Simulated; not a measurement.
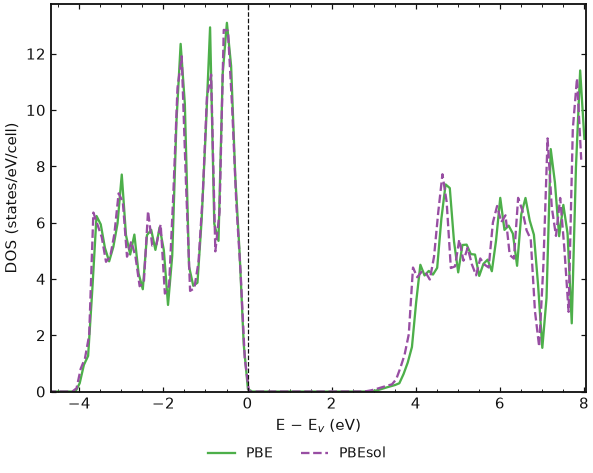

Total densities of states of MgS, space group P4_12_12 (No. 92), 8 atoms in the cell, by two methods on the same cell. Each is counted from its own valence-band top.

> How do the methods compare?

PBE gives a gap of 2.83 eV and PBEsol gives a gap of 2.68 eV.

Settings. PBE: DFT PBE, scalar-relativistic, plane waves, PAW, no spin polarisation, 4×4×6 k mesh, 420 eV cutoff, Gaussian smearing of 0.02 eV. PBEsol: DFT PBEsol, scalar-relativistic, plane waves, PAW, no spin polarisation, 4×4×6 k mesh, 420 eV cutoff, Gaussian smearing of 0.02 eV.

The structure is an invented one, so it need not be a known or stable phase.

Cost: two timed runs behind this (inputs of 8 atoms) needed 3.4 min of wall time each, on one thread of Arm Neoverse V1. The hosts were shared, so the times are rough. The program was a development build.
